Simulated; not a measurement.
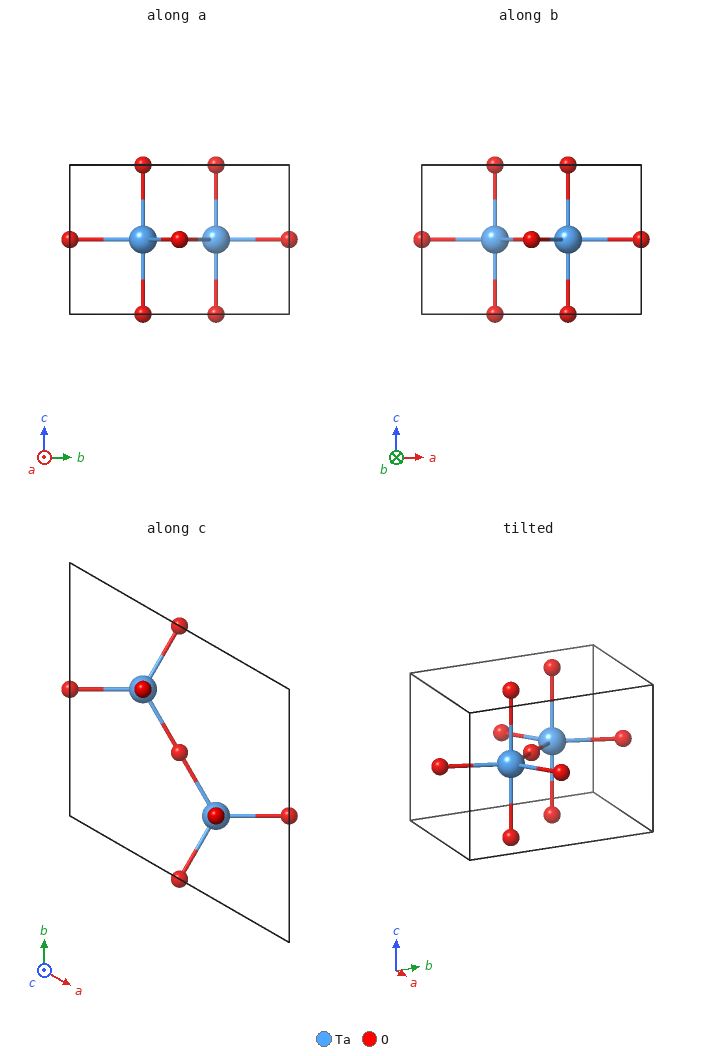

The crystal in a ball-and-stick representation, seen along the a axis, along the b axis, along the c axis and slightly off an axis. The edges of the conventional unit cell are marked.

Lattice parameters: a = 6.619 Å, b = 6.619 Å, c = 3.901 Å, α = 90.00°, β = 90.00°, γ = 120.00°. Put a along x and b in the xy plane.

> Put the structure into a POSCAR file.

```
Ta O
1.0
     6.619    0.000    0.000
    -3.310    5.733    0.000
     0.000    0.000    3.901
Ta O
2 5
Direct
  0.3333 0.6667 0.5000
  0.6667 0.3333 0.5000
  0.3333 0.6667 0.0000
  0.0000 0.5000 0.5000
  0.5000 0.5000 0.5000
  0.5000 0.0000 0.5000
  0.6667 0.3333 0.0000
```

The cell started as a structure type filled with these elements by a generator (whether the compound takes this form wasn't checked). The final geometry of a relaxation with DFT PBE, scalar-relativistic, plane waves, PAW is shown.

Cost: the PBE cell relaxation behind this (7 atoms in its input) needed 39 s on one thread of Arm Neoverse V1, with a peak memory of 0.45 GiB. The host was shared, so the time is rough. The program was a development build.
